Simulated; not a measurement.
# Calculations on H₁₁C₂NO₄

### Relaxation

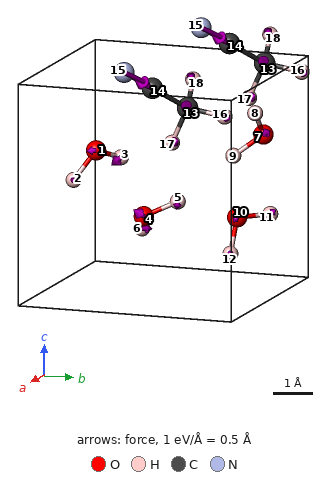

Starting geometry of an amorphous cell of composition H11C2NO4 with the computed forces as purple arrows. A ball-and-stick model of the cell of the calculation, seen slightly off an axis.

The cell holds 4 H2O + 1 CH3CN. The run prepares the start of a later molecular dynamics calculation, from a guessed geometry.

The calculation used DFT PBE, scalar-relativistic, plane waves, PAW. (plane-wave cutoff 420 eV; k-point mesh 1 × 1 × 1; occupations fermi dirac; smearing width 0.02 eV; no spin polarisation; atoms relaxed in a fixed cell; force threshold 0.3 eV/Å; at most 15 steps)

Is this structure relaxed? If not, where do the atoms go?

Answer. It isn't relaxed: the largest force vector, on N15, is 2.16 eV/Å. The final displacements have little in common with the starting forces (cosine between the two patterns 0.13). Over 14 accepted moves (15 points after the start) the energy falls by 87.7 meV per atom. Largest force component: 1.8 eV/Å at the start, 0.21 eV/Å at the end. 1 step only repeated the SCF at the same geometry. The forces were under the threshold at step 10 (counted from 0), but the run went on from there. H12 moves most: 1.46 Å along [−1 3 −1]. By element the largest moves are H 1.46 Å, O 1.31 Å, N 0.65 Å, C 0.59 Å. The cell stays as it was. Near-neighbour distances that change, for instance: O4–H6 0.969 → 0.996 Å, C13–C14 1.461 → 1.436 Å, O10–H11 0.969 → 0.988 Å, C14–N15 1.178 → 1.163 Å.

Limits of the set-up: the program's low-accuracy preset was used; the periodic images lie only 5.9 Å apart, so the values are limited by the cell's size.

### Dynamics

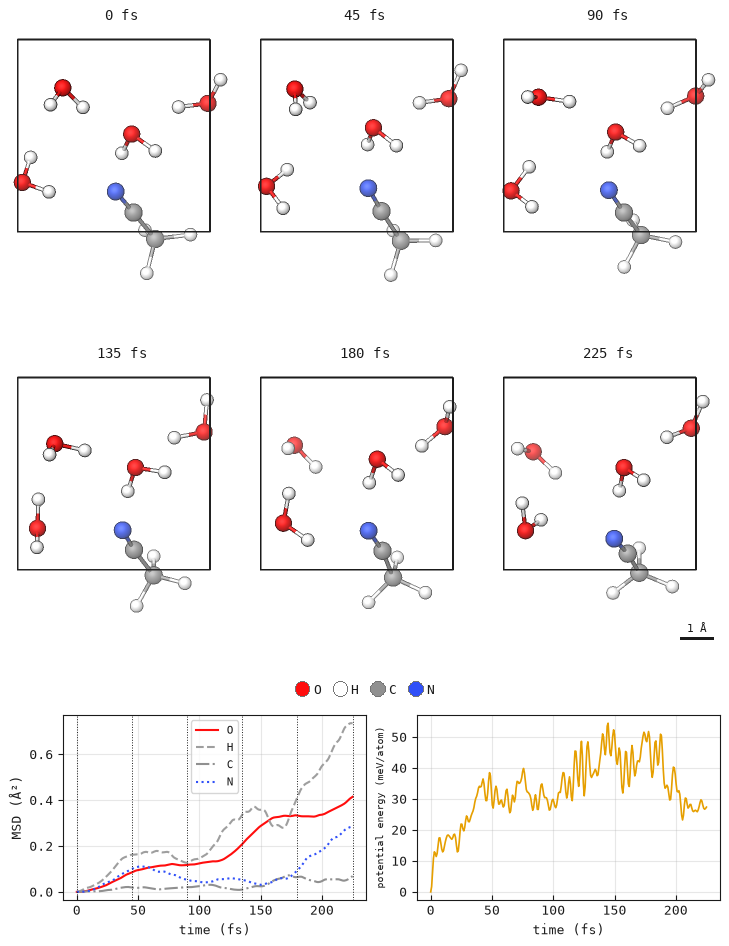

Molecular dynamics of a periodic cell with 4 H2O + 1 CH3CN at 0.907 g/cm³, 225 fs long. Frames and the history of the run. A ball-and-stick model of the simulation cell, seen along the a axis. Atoms that leave the cell re-enter on the other side.

Theory: DFT PBE, scalar-relativistic, plane waves, PAW. Settings: plane-wave cutoff 420 eV; k-point mesh 1 × 1 × 1; Fermi-Dirac smearing 0.02 eV; low-accuracy preset; Langevin thermostat (NVT); set temperature 300 K; time step 0.75 fs; friction 0.02 per fs.

Q: What happens in this trajectory?

A: In the second half of the run the atoms are, in the root-mean-square, this far from where they began (common drift taken out): H 0.65 Å, O 0.54 Å, N 0.33 Å, C 0.20 Å. The heavy atoms stay within a fraction of a molecule's size of their starting places; so short a run doesn't tell a liquid from a solid. Over the second half the temperature averages 330 K (spread ±58 K). The potential energy in the second half lies on average 38.8 meV per atom above the first frame.

Limits of the set-up: the program's low-accuracy preset was used; the periodic images lie only 5.9 Å apart, so the values are limited by the cell's size.

Cost: 2.3 min on 1 thread of AMD EPYC 9R14 (Zen 4) (shared host), peak memory 0.39 GiB.

### Dynamics

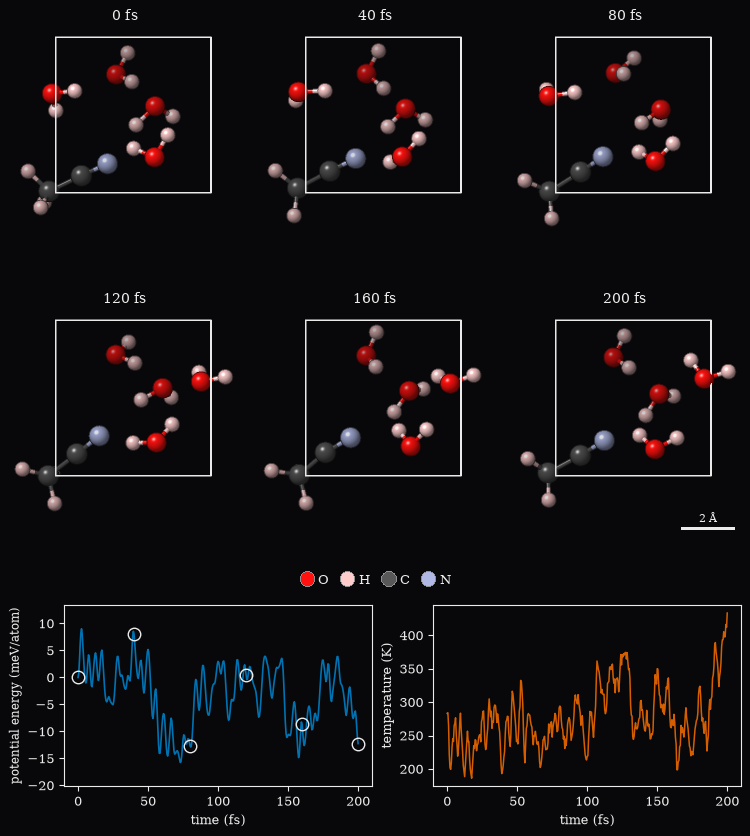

A Born-Oppenheimer molecular dynamics run of a periodic cell with 4 H2O + 1 CH3CN at 0.907 g/cm³, 200 fs long. It starts from the last geometry of an earlier run, with fresh velocities. Frames and the history of the run. The picture is a ball-and-stick view of the simulation cell, seen along the b axis. Atoms that leave the cell re-enter on the other side.

Level of theory: DFT PBE, scalar-relativistic, plane waves, PAW. Settings: plane-wave cutoff 420 eV; k-point mesh 1 × 1 × 1; Fermi-Dirac smearing 0.02 eV; low-accuracy preset; Langevin thermostat (NVT); set temperature 300 K; time step 0.5 fs; friction 0.02 per fs.

The input:
```yaml
accuracy: low
crystal:
  lattice:
    - [5.915482, 0.0, 0.0]
    - [0.0, 5.915482, 0.0]
    - [0.0, 0.0, 5.915482]
  atoms:
    - { symbol: O, position: [0.97316796, 0.12748648, 0.63384247] }
    - { symbol: H, position: [1.11904186, 0.04644259, 0.65056349] }
    - { symbol: H, position: [0.99759992, 0.24285242, 0.52415615] }
    - { symbol: O, position: [0.63636738, 0.59988753, 0.55176654] }
    - { symbol: H, position: [0.75154287, 0.70214199, 0.48641401] }
    - { symbol: H, position: [0.51400183, 0.57548565, 0.43179423] }
    - { symbol: O, position: [0.38583266, 0.94986979, 0.75619548] }
    - { symbol: H, position: [0.46043866, 1.01027273, 0.89491705] }
    - { symbol: H, position: [0.4867427, 0.82329673, 0.70961407] }
    - { symbol: O, position: [0.63277705, 1.08788342, 0.22349638] }
    - { symbol: H, position: [0.7183838, 1.07057628, 0.36654939] }
    - { symbol: H, position: [0.49834579, 1.16829732, 0.28002483] }
    - { symbol: C, position: [0.95412734, 0.67934479, 1.00464758] }
    - { symbol: C, position: [1.16189603, 0.61920248, 1.10424404] }
    - { symbol: "N", position: [1.32990193, 0.54913778, 1.18175776] }
    - { symbol: H, position: [0.92365071, 0.85131669, 0.93300732] }
    - { symbol: H, position: [0.89988745, 0.54275959, 0.89964944] }
    - { symbol: H, position: [0.81922438, 0.67880988, 1.13299583] }
basis:
  ecutwfc: 420.0
kpoints:
  mp_grid: { grid: [1, 1, 1] }
hamiltonian:
  xc: pbe
scf:
  occupations: { method: fermi_dirac, width: 0.02 }
  lower_state_search: "off"
md:
  timestep: 0.5
  n_steps: 400
  ensemble: nvt_langevin
  temperature: 300.0
  initial_velocities: maxwell_boltzmann
  seed: 3974
  friction: 0.02
```

Run as
```bash
dft run input.yaml --threads 1 --pin off --max-ram 3072MiB --backend cpu --events-out ev --progress --plain --runs-dir out
```

### What happens in this trajectory?

Root-mean-square distances from the starting positions over the second half, with the common drift of all atoms taken out: H 0.66 Å, N 0.60 Å, O 0.40 Å, C 0.37 Å. The heavy atoms stay within a fraction of a molecule's size of their starting places; so short a run doesn't tell a liquid from a solid. The mean temperature in the second half is 300 K (standard deviation 48 K). The potential energy in the second half lies on average 3.0 meV per atom below the first frame.

Limits of the set-up: the program's low-accuracy preset was used; the periodic images lie only 5.9 Å apart, so the values are limited by the cell's size.
